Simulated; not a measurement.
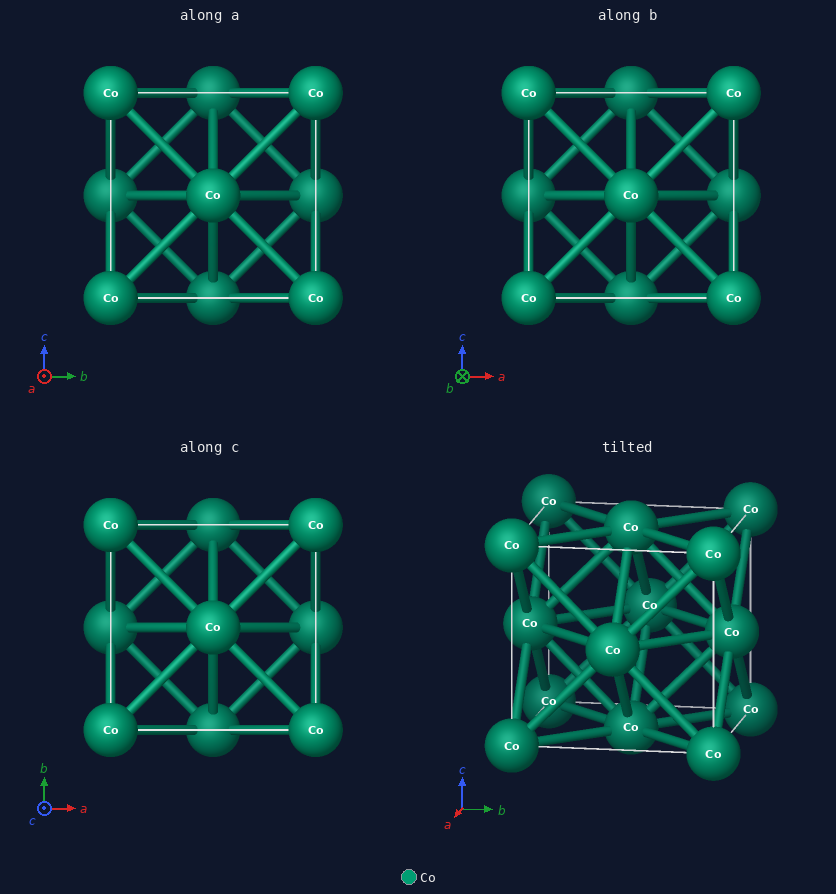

Structure drawing (ball-and-stick), viewed along the a axis, along the b axis, along the c axis and slightly off an axis. The edges of the conventional unit cell are marked.

Lattice parameters: a = 3.513 Å, b = 3.513 Å, c = 3.513 Å, α = 90.00°, β = 90.00°, γ = 90.00°. Put a along x and b in the xy plane.

Express the structure as a POSCAR file.

Answer.
```
Co
1.0
     3.513    0.000    0.000
     0.000    3.513    0.000
     0.000    0.000    3.513
Co
4
Direct
  0.0000 0.0000 0.0000
  0.0000 0.5000 0.5000
  0.5000 0.0000 0.5000
  0.5000 0.5000 0.0000
```

It goes back to a structure type filled with this element by a generator (whether the element takes this form wasn't checked). The structure drawn was relaxed with DFT r2SCAN, scalar-relativistic, plane waves, PAW.

Cost: the r2SCAN cell relaxation behind this took 95 s on one thread (processor not recorded). The program was a development build.
